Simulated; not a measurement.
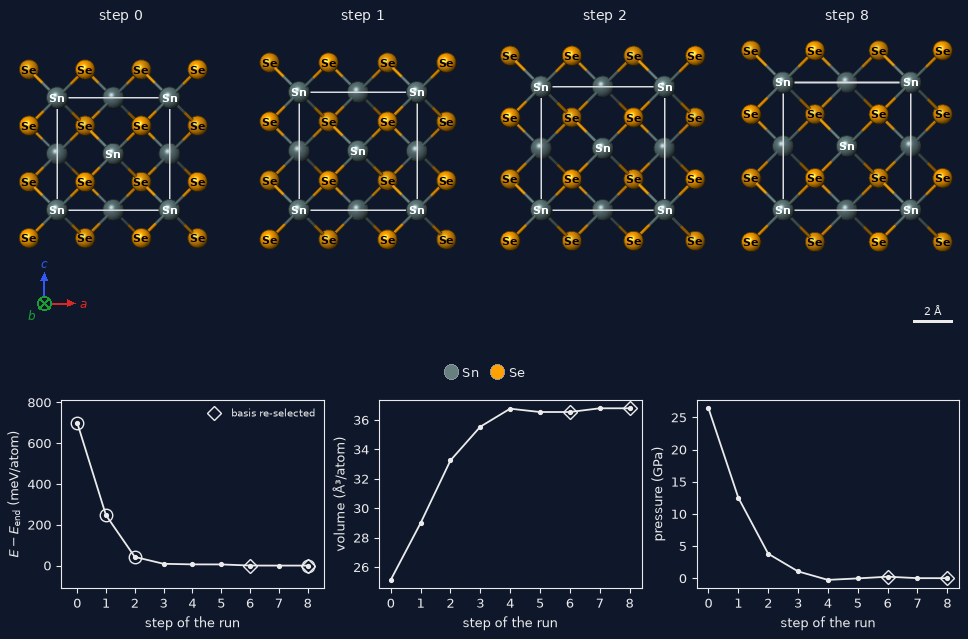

Frames of a relaxation of crystalline SnSe (built on the zincblende type), marked on the history of the run. The picture is a ball-and-stick view of the conventional cell (4 times the calculation's cell), seen along the b axis. Lengths and directions refer to the drawn axes.

Computed with DFT, PBEsol, plane waves, PAW. Set-up: plane-wave cutoff 420 eV; k-point mesh 6 × 6 × 6; occupations fermi dirac; smearing width 0.03 eV; no spin polarisation; cell and atoms relaxed; force threshold 0.01 eV/Å; at most 120 steps.

What happens along the run?

Answer. No atom moves by more than 0.005 Å relative to the cell. The drawn cell changes as follows: a = b = c 5.859 → 6.652 Å (+13.5 %); the volume changes by +46.4 %. Among the contacts that change: Se–Sn 2.537 → 2.881 Å. The space group stays F-43m (No. 216). After 6 accepted moves (8 points after the start) the energy has fallen by 701 meV per atom. All forces vanish by symmetry, so only the cell relaxes. Pressure: 26.43 GPa at the start and 0.03 GPa at the end. The SCF was repeated twice at an unchanged geometry on a basis and grid sized afresh for the cell, which shifted the energy by 5.5 meV per atom at most. Energy changes below include the shifts from bases selected anew. From step 0 to 1: volume +15.3 %, energy −454 meV per atom. From step 1 to 2: volume +14.7 %, energy −205 meV per atom. From step 2 to 8: volume +10.7 %, energy −42.5 meV per atom.

| step | E − E(0), meV/atom | pressure, GPa | volume, Å³/atom | note |
| --- | --- | --- | --- | --- |
| 0 | 0.00 | 26.43 | 25.137 |  |
| 1 | -454.07 | 12.53 | 28.996 |  |
| 2 | -658.74 | 3.83 | 33.256 |  |
| 3 | -692.47 | 1.08 | 35.547 |  |
| 4 | -695.34 | -0.24 | 36.773 |  |
| 5 | -695.56 | -0.01 | 36.547 |  |
| 6 | -701.05 | 0.26 | 36.547 | same geometry, new basis |
| 7 | -701.24 | 0.03 | 36.800 |  |
| 8 | -701.27 | 0.03 | 36.800 | same geometry, new basis |

Time and hardware: the PBEsol relaxation behind this (2 atoms in its input) took 7.3 s of wall time on 2 threads of AMD EPYC 7R13 (Zen 3), with a peak memory of 0.57 GiB. Command: `dft run input.yaml --threads 2 --pin off --max-ram 20275MiB --backend cpu --events-out ev --progress --plain --runs-dir out`. The host was shared, and the program was a development build.
